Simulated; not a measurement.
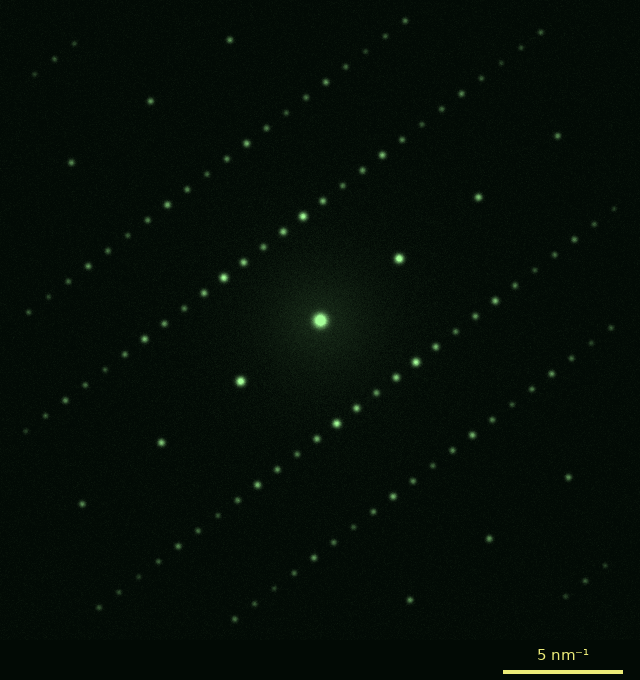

Kinematic zone-axis pattern, calculated for 300 keV electrons with B = 0.8 Å².

Candidate phases (model or computed cells):
A. Ge, space group P6_3/mmc (No. 194), a = 2.97 Å, c = 9.46 Å (hexagonal axes)
B. Ge, space group Fm-3m (No. 225), a = 4.304 Å
C. Ge, space group Im-3m (No. 229), a = 3.41 Å
D. Al, space group P6/mmm (No. 191), a = 4.519 Å, c = 2.796 Å (hexagonal axes)

> Which candidate gives this pattern, and along which zone?

Candidate A (Ge), along [100] or an equivalent direction. The spots form a rectangular net whose two shortest vectors correspond to d = 9.46 Å and 2.57 Å, 90.0° apart. They index as 0 0 1 (itself extinct) and 0 1 0; no zone of the other candidates with indices up to 3 has this net. Some points of the net are extinct or too weak to see.

Cost: 4 timed runs behind this took 1.6 to 29 s of wall time each, on 2 threads of various Arm Neoverse and Intel Xeon processors (where recorded). Some hosts were shared with other jobs. The program was a development build.
